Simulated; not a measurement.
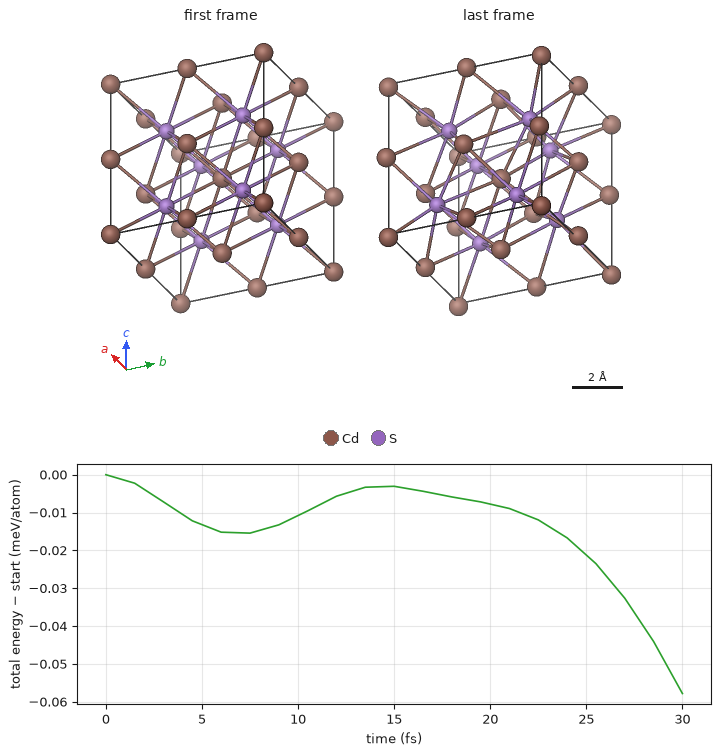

First-principles dynamics of a 16-atom cell of CdS (built on the CsCl type), 30 fs long. The picture is a ball-and-stick view of the simulation cell, seen from a free direction. Bonds to atoms that aren't drawn are left out.

All numbers below come from DFT, r2SCAN, plane waves, PAW. Settings: plane-wave cutoff 500 eV; k-point mesh 2 × 2 × 2; Fermi-Dirac smearing 0.052 eV; constant energy (NVE); velocities drawn for 600 K; time step 1.5 fs.

**Is this trajectory numerically sound?**

The total energy stays between −0.058 and 0 meV per atom of its start. A straight-line fit has a slope that amounts to −0.031 meV per atom over 30 fs (under 0.1 % of the mean kinetic energy), and the ripple about it is under 0.1 % of the kinetic energy's fluctuation. With a drift under 2 % and a ripple under 7 %, the integration is accurate. Over the second half the temperature averages 1216 K (spread ±275 K). It is well above the start because potential energy is released as heat. The potential energy still changes at the end, so equilibrium isn't shown. The potential energy in the second half lies on average 74.7 meV per atom below the first frame.

The r2SCAN dynamics run behind this (16 atoms in its input) took 5.4 min (wall time) on 4 threads of Intel Xeon at 2.5 GHz (Skylake/Cascade Lake), with a peak memory of 1.9 GiB. Launch command: `dft run input.yaml --threads 4 --pin off --max-ram 3686MiB --backend cpu --events-out ev --progress --plain --runs-dir out`. The host was shared, and the program was a development build.
